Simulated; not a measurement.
# Run report: GaP, geometry relaxation (part 2 of 2)

The same run, continued: GaP (4 atoms in the cell); DFT, PBE, plane waves, PAW, no spin polarisation; cutoff 420 eV, 12×12×4 k-mesh, Fermi–Dirac smearing of 0.02 eV. The structure was built on a prototype by a generator.

### The program's output, continued
```
SCF iter   1: F=—  HF=-9077.328246 eV  |F-HF|=—  |Δ(HF+E_count)|=         —  Δρ=1.45e-5  dr2=1.47e-7  ethr=4.31e-7  ⟨swp⟩=3.1  Hψ=9303  notcnv=0
eigensolver tolerance schedule: the retry pair's looser diagonalisation over-reported the residual by 1056.48 of it (diagonalisation noise at 0.17 of the residual, at the tolerance the schedule requests for it); recorded, not acted on — ethr = c·dr2/N_el stays at c = 1.0e-1
preconditioner: auto → Kerker (q_TF=auto, 2.446 Å⁻¹)  [metal: Δε(μ)=0.028 eV  Ē_g=13.493 eV  σ=0.020 eV  W_gap=0.32  n_scr=22 (ndim 8)  ℏωp=26.8 eV  f_vac=0.000  D(μ)=1.72/eV (n_scr^D=10)]
SCF iter   2: F=—  HF=-9077.328244 eV  |F-HF|=—  |Δ(HF+E_count)|=   1.17e-6  Δρ=9.15e-6  dr2=4.98e-8  ethr=4.08e-10  ⟨swp⟩=3.1  Hψ=2856  notcnv=0
SCF iter   3: F=—  HF=-9077.328244 eV  |F-HF|=—  |Δ(HF+E_count)|=   1.22e-9  Δρ=5.39e-6  dr2=2.69e-8  ethr=1.38e-10  ⟨swp⟩=2.0  Hψ=1872  notcnv=0
SCF iter   4: F=—  HF=-9077.328244 eV  |F-HF|=—  |Δ(HF+E_count)|=   1.71e-8  Δρ=1.39e-6  dr2=1.02e-9  ethr=7.47e-11  ⟨swp⟩=2.0  Hψ=1693  notcnv=0
SCF iter   5: F=—  HF=-9077.328244 eV  |F-HF|=—  |Δ(HF+E_count)|=  3.06e-10  Δρ=3.15e-7  dr2=8.31e-11  ethr=2.84e-12  ⟨swp⟩=2.0  Hψ=2258  notcnv=0
SCF iter   6: F=-9077.328244 eV  HF=-9077.328244 eV  |F-HF|=0.00e0  |Δ(HF+E_count)|=  2.91e-11  Δρ=5.71e-8  dr2=8.49e-13  ethr=1.00e-12  ⟨swp⟩=6.9  Hψ=6628  notcnv=0
SCF 9 converged in 6 iterations: F = -9077.328244 eV  dr2 = 8.49e-13
relax step   9: F+E_penalty+E_count = -9077.32824436 eV  Δ(F+E_penalty+E_count) = -5.941e-5 eV  max|allowed force component| = 1.480e-16 eV/Å  Δτ_max = 0.0000 Å  P = +0.013 GPa  Ω = 69.274 Å³  stress off target by 1.65e-2 GPa  SCF on the basis re-selected at this cell (its energy is not comparable with the rows above)  (6 SCF iters)
```

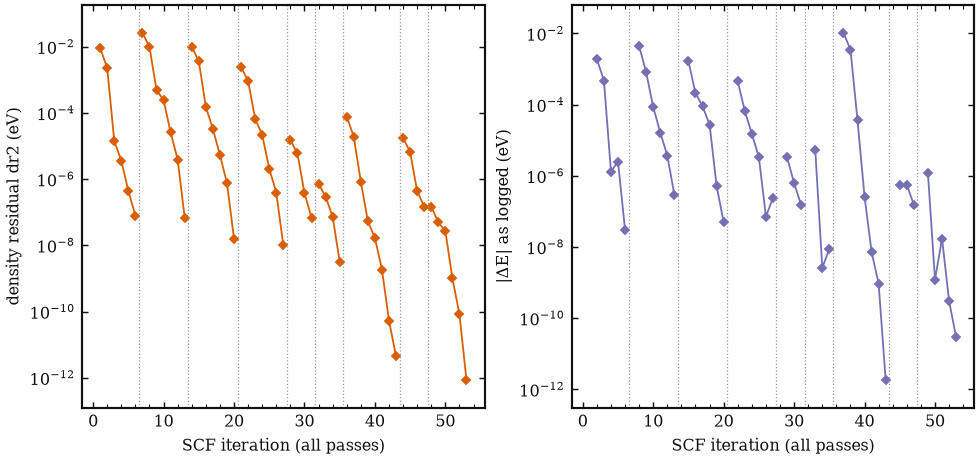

**Figure 1.** Convergence of the self-consistent field: density residual dr2 and size of the energy change against the SCF iteration. The dotted lines part the SCF passes of the relaxation: geometry steps, rejected trials and re-solves on a re-selected basis. The 9 passes take 4 to 8 iterations each, 53 in all.

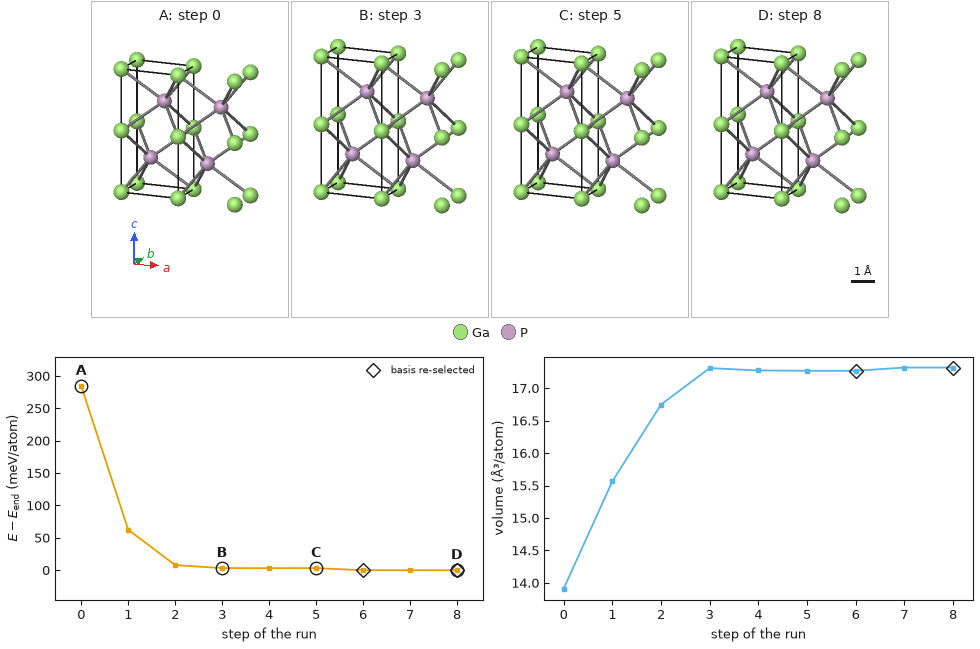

**Figure 2.** Frames of the relaxation (ball-and-stick view of the cell of the calculation, repeated 2 × 1 × 1, seen slightly off an axis) above the curves, on which the letters mark them (the first geometry is step 0 here and step 1 in the log).

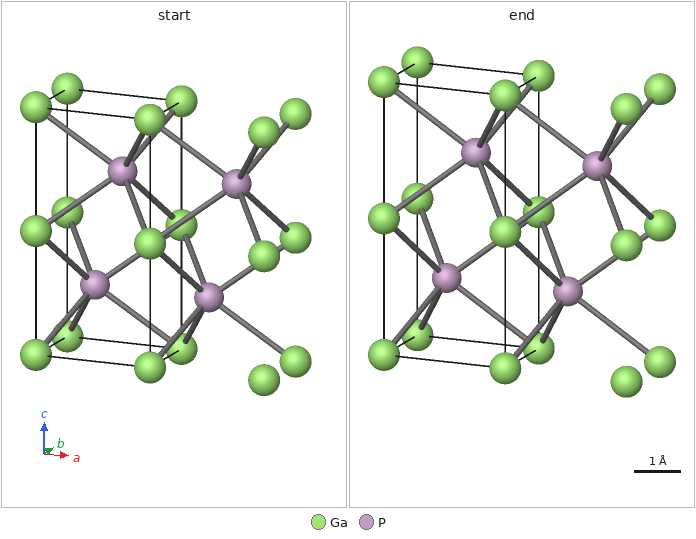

**Figure 3.** Before (left) and after (right) the relaxation, at one scale (ball-and-stick view of the cell of the calculation, repeated 2 × 1 × 1, seen slightly off an axis). The energy falls by 285 meV per atom in 6 geometry steps. All forces vanish by symmetry, so only the cell relaxes. Pressure: 32.07 GPa at the start and 0.01 GPa at the end. The basis was re-selected once at an unchanged geometry, which shifts the energy a little without any move. No atom moves by more than 0.005 Å relative to the cell. The drawn cell changes as follows: a = b 3.403 → 3.618 Å (+6.3 %), c 5.547 → 6.110 Å (+10.1 %); the volume changes by +24.5 %. Among the contacts that change: Ga1–P3 2.405 → 2.588 Å. The space group stays P6_3/mmc (No. 194). The energy change given includes the shifts at the re-selections in mid-walk, which come without any move. A last SCF at the same geometry on a re-selected plane-wave basis shifts the energy by next to nothing (0.0 meV per atom). (Atoms are counted from 1 in the order of the input.)

```
basis re-selected at this cell: Δ(F+E_penalty+E_count) = -5.941e-5 eV, ΔP = -0.001 GPa vs the last step (what re-selecting the basis moved, of the pressure what is left beyond the Pulay correction that the steps carried, after the strain that the cell walked since its last selection, with what the two solves' SCF thresholds leave and, on support functions, any second-order correction that the steps lacked; it is no measure of the basis error at this ecutwfc). This SCF's stress stands 1.65e-2 GPa from its target on what of the cell is left free (relax.cell.stress_tol is 5.00e-2 GPa) and its largest allowed force component is 1.48e-16 eV/Å (relax.f_tol is 5.00e-3 eV/Å): within both
SCF converged after 6 iterations
Free energy (F): -9077.328244 eV
Harris-Foulkes:  -9077.328244 eV  (|F-HF|=0.00e0)
Internal energy: -9077.326031 eV  (E = F + TS)
E sigma→0 (E₀):  -9077.327138 eV
Entropy (-TS):   -0.002213 eV (-0.553 meV/atom)
Fermi energy:    9.175714 eV
--- Per-component energies (eV) ---
  E_band       = -45.545256
  E_kinetic    = 369.900409
  E_local      = -4030.335658  (includes V_loc(G=0)·N_el)
  E_nonlocal   = 918.606434
  E_hartree    = 1886.664641
  E_xc         = -260.147186
  E_vxc        = -236.357391  (∫ρ·V_xc dr)
  E_paw        = -5118.129666  (= ΣΔE_a)
  E_vpaw       = -840.688125  (= ΣTr[D̂ρ^β])
  E_aug_tail   = -0.000199  (compensation charges beyond the density's cutoff)
  E_ewald      = -2843.884806
  E_smearing   = -0.002213  (= −TS)
  E_closure    = 0.000000  (closes the sum)
  Σ components = -9077.328244   (vs F -9077.328244, Δ=0.00e0)
--- Forces (eV/Å), atoms counted from 1 ---
  atom   1  Ga    -0.00000000    -0.00000000    -0.00000000
  atom   2  Ga     0.00000000     0.00000000     0.00000000
  atom   3  P     -0.00000000     0.00000000     0.00000000
  atom   4  P     -0.00000000    -0.00000000     0.00000000
  max |Σ_I F_I| component: 1.11e-16 eV/Å
--- Stress (GPa, compression-positive) ---
        0.010515      -0.000000       0.000000
       -0.000000       0.010515       0.000000
        0.000000       0.000000       0.016486
  P = ⅓ Tr σ = 0.0125 GPa (0.125 kbar)
--- Band table (eV; the first three rows and the last of 57) ---
  k-point 0: bands = ["-5.6104", "-5.5672", "-5.5672", "-5.5014", "-5.5014", "-5.4917", "-5.4917", "-5.4381", "-5.4381", "-5.4312", "-3.9916", "-1.4080", "1.3075", "8.9652", "9.0169", "9.0169", "9.5138", "9.5138", "10.0647", "12.2849", "14.2388", "14.2388"]
  k-point 1: bands = ["-5.5813", "-5.5552", "-5.5552", "-5.5082", "-5.5082", "-5.4865", "-5.4865", "-5.4554", "-5.4491", "-5.4491", "-3.7733", "-2.1359", "2.4402", "7.0647", "9.1182", "9.1182", "9.4767", "9.4767", "11.2832", "12.2759", "13.9877", "13.9877"]
  k-point 2: bands = ["-5.5288", "-5.5288", "-5.5288", "-5.5288", "-5.5160", "-5.5160", "-5.4709", "-5.4709", "-5.4709", "-5.4709", "-3.1262", "-3.1262", "4.6096", "4.6096", "9.3305", "9.3305", "9.3305", "9.3305", "12.0604", "12.0604", "13.8300", "13.8300"]
  k-point 56: bands = ["-5.6168", "-5.6168", "-5.5448", "-5.5448", "-5.4788", "-5.4788", "-5.4699", "-5.4699", "-5.4587", "-5.4587", "-0.2512", "-0.2512", "2.3667", "2.3667", "4.3397", "4.3397", "8.8864", "8.8864", "10.2382", "10.2382", "11.8372", "11.8372"]
--- Relaxed structure (7 steps of the walk, 7 accepted, 2 SCFs on fresh bases) ---
  F+E_penalty+E_count = -9077.32824436 eV   max|allowed force component| = 1.480e-16 eV/Å   (the final SCF, on the basis selected at the relaxed cell)
  cell:  # Å, volume = 69.2740 Å³
    - [3.6182508942642184, 0.0, 0.0]
    - [-1.8091254471321092, 3.1334971916985754, 0.0]
    - [0.0, 0.0, 6.110019052335805]
  atoms:
    - { symbol: Ga, position: [-5.864072737802507e-35, 4.0329560843911004e-35, 0.0] }
    - { symbol: Ga, position: [2.3905171423296255e-34, 2.94388777468211e-35, 0.49999999999999994] }
    - { symbol: P, position: [0.33333333333333326, 0.6666666666666665, 0.24999999999999997] }
    - { symbol: P, position: [0.6666666666666665, 0.33333333333333326, 0.7499999999999999] }
```

### Trajectory as extended XYZ (Å, eV, eV/Å), 9 frames, from step=1 to step=9
```
4
Lattice="3.4033 0.0000 0.0000 -1.7017 2.9474 0.0000 0.0000 0.0000 5.5474" Properties=species:S:1:pos:R:3:forces:R:3 step=1 energy=-9076.18995 pressure_GPa=32.07
Ga    0.0000    0.0000    0.0000    0.0000   0.0000   0.0000
Ga    0.0000    0.0000    2.7737    0.0000   0.0000   0.0000
P     0.0000    1.9649    1.3869    0.0000   0.0000   0.0000
P     1.7017    0.9825    4.1606    0.0000   0.0000   0.0000
4
Lattice="3.5154 0.0000 0.0000 -1.7577 3.0444 0.0000 0.0000 0.0000 5.8177" Properties=species:S:1:pos:R:3:forces:R:3 step=2 energy=-9077.07764 pressure_GPa=12.01
Ga    0.0000    0.0000    0.0000    0.0000   0.0000   0.0000
Ga    0.0000    0.0000    2.9089    0.0000   0.0000   0.0000
P     0.0000    2.0296    1.4544    0.0000   0.0000   0.0000
P     1.7577    1.0148    4.3633    0.0000   0.0000   0.0000
4
Lattice="3.5867 0.0000 0.0000 -1.7934 3.1062 0.0000 0.0000 0.0000 6.0131" Properties=species:S:1:pos:R:3:forces:R:3 step=3 energy=-9077.29643 pressure_GPa=3.00
Ga    0.0000    0.0000    0.0000    0.0000   0.0000   0.0000
Ga    0.0000    0.0000    3.0065    0.0000   0.0000   0.0000
P     0.0000    2.0708    1.5033    0.0000   0.0000   0.0000
P     1.7934    1.0354    4.5098    0.0000   0.0000   0.0000
4
Lattice="3.6178 0.0000 0.0000 -1.8089 3.1331 0.0000 0.0000 0.0000 6.1087" Properties=species:S:1:pos:R:3:forces:R:3 step=4 energy=-9077.31523 pressure_GPa=-0.22
Ga    0.0000    0.0000    0.0000    0.0000   0.0000   0.0000
Ga    0.0000    0.0000    3.0543    0.0000   0.0000   0.0000
P     0.0000    2.0887    1.5272    0.0000   0.0000   0.0000
P     1.8089    1.0444    4.5815    0.0000   0.0000   0.0000
4
Lattice="3.6176 0.0000 0.0000 -1.8088 3.1330 0.0000 0.0000 0.0000 6.0963" Properties=species:S:1:pos:R:3:forces:R:3 step=5 energy=-9077.31542 pressure_GPa=-0.02
Ga    0.0000    0.0000    0.0000    0.0000   0.0000   0.0000
Ga    0.0000    0.0000    3.0482    0.0000   0.0000   0.0000
P     0.0000    2.0886    1.5241    0.0000   0.0000   0.0000
P     1.8088    1.0443    4.5722    0.0000   0.0000   0.0000
4
Lattice="3.6163 0.0000 0.0000 -1.8082 3.1318 0.0000 0.0000 0.0000 6.0990" Properties=species:S:1:pos:R:3:forces:R:3 step=6 energy=-9077.31544 pressure_GPa=0.01
Ga    0.0000    0.0000    0.0000    0.0000   0.0000   0.0000
Ga    0.0000    0.0000    3.0495    0.0000   0.0000   0.0000
P     0.0000    2.0879    1.5248    0.0000   0.0000   0.0000
P     1.8082    1.0439    4.5743    0.0000   0.0000   0.0000
4
Lattice="3.6163 0.0000 0.0000 -1.8082 3.1318 0.0000 0.0000 0.0000 6.0990" Properties=species:S:1:pos:R:3:forces:R:3 step=7 energy=-9077.32803 pressure_GPa=0.27
Ga    0.0000    0.0000    0.0000    0.0000   0.0000   0.0000
Ga    0.0000    0.0000    3.0495    0.0000   0.0000   0.0000
P     0.0000    2.0879    1.5248    0.0000   0.0000   0.0000
P     1.8082    1.0439    4.5743    0.0000   0.0000   0.0000
4
Lattice="3.6183 0.0000 0.0000 -1.8091 3.1335 0.0000 0.0000 0.0000 6.1100" Properties=species:S:1:pos:R:3:forces:R:3 step=8 energy=-9077.32819 pressure_GPa=0.01
Ga    0.0000    0.0000    0.0000    0.0000   0.0000   0.0000
Ga    0.0000    0.0000    3.0550    0.0000   0.0000   0.0000
P     0.0000    2.0890    1.5275    0.0000   0.0000   0.0000
P     1.8091    1.0445    4.5825    0.0000   0.0000   0.0000
4
Lattice="3.6183 0.0000 0.0000 -1.8091 3.1335 0.0000 0.0000 0.0000 6.1100" Properties=species:S:1:pos:R:3:forces:R:3 step=9 energy=-9077.32824 pressure_GPa=0.01
Ga    0.0000    0.0000    0.0000    0.0000   0.0000   0.0000
Ga    0.0000    0.0000    3.0550    0.0000   0.0000   0.0000
P     0.0000    2.0890    1.5275    0.0000   0.0000   0.0000
P     1.8091    1.0445    4.5825    0.0000   0.0000   0.0000
```

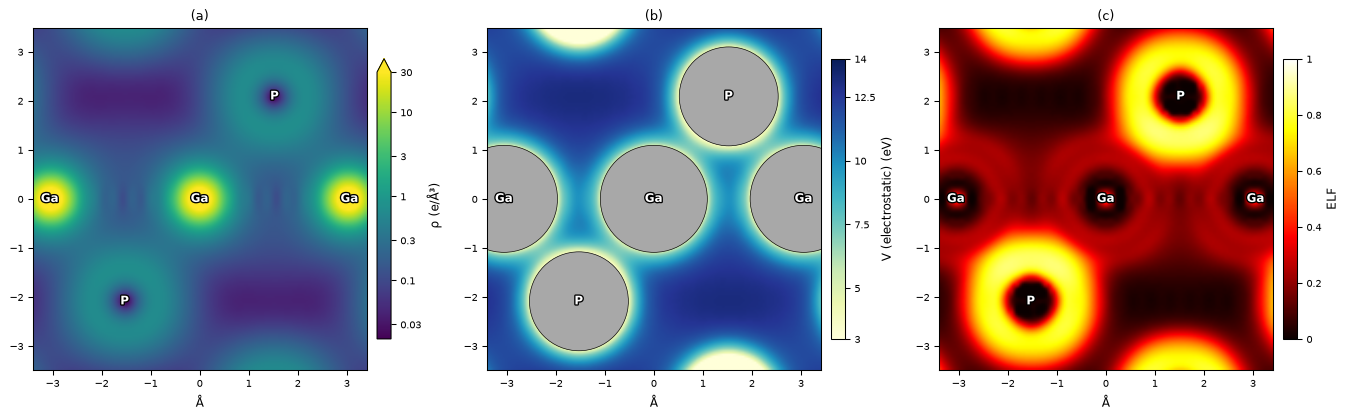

**Figure 4.** (a) valence electron density; (b) electrostatic potential energy of an electron; (c) electron localisation function on the (110) plane of the conventional cell. Grey discs, where drawn, cover atomic cores. Ga–P (2.59 Å): the density is about 0.35 e/Å³ at the midpoint; the ELF is about 0.60 at the midpoint. Away from the nuclei the density in this plane falls to 0.04 e/Å³ at its lowest. The strong features right at Ga lie inside the PAW spheres (semicore, d or f shells) and say nothing about bonding. Outside the cores the potential energy rises away from the atoms and is highest about 2.1 Å from the nearest atoms; outside the discs it spans about 10 eV, and its zero is arbitrary. In a PAW calculation such maps are meaningful between the atoms, not at the nuclei.

This output came from the following input.

### Input file
```yaml
crystal:
  lattice:
    - [3.40332546, 0.0, 0.0]
    - [-1.70166273, 2.9473663057, 0.0]
    - [0.0, 0.0, 5.5474204998]
  atoms:
    - { symbol: Ga, position: [0.0, 0.0, 0.0] }
    - { symbol: Ga, position: [0.0, 0.0, 0.5] }
    - { symbol: P, position: [0.3333333333, 0.6666666667, 0.25] }
    - { symbol: P, position: [0.6666666667, 0.3333333333, 0.75] }
kpoints:
  mp_grid: { grid: [12, 12, 4] }
hamiltonian:
  xc: pbe
scf:
  occupations: { method: fermi_dirac, width: 0.02 }
relax:
  f_tol: 0.005
  cell: {}
output:
  write_density: true
  write_potential: true
  elf: true
  volumetric_format: npy
```

Launch command:
```bash
dft run input.yaml --threads 2 --pin off --max-ram 2211MiB --backend cpu --events-out ev --progress --plain --runs-dir out
```

### Results in brief

| quantity | value |
| --- | --- |
| outcome | converged |
| space group (tolerance 0.01 Å) | P6₃/mmc (194) |
| electrons treated | 36 |
| free energy | −9077.3282 eV |
| Fermi energy | 9.176 eV |
| band gap | none (metallic) |
| pressure | 0.01 GPa |
| final volume | 69.27 Å³ |
| largest force (length of the vector) at the end | under 0.001 eV/Å |
| final cell | a = 3.618 Å, b = 3.618 Å, c = 6.110 Å, α = 90.00°, β = 90.00°, γ = 120.00° |
| hardware | 2 threads of Intel Xeon (Granite Rapids), 32 GiB of memory available, shared host |
| wall time | 9.8 s (CPU time 19 s) |
| peak memory | 0.46 GiB |
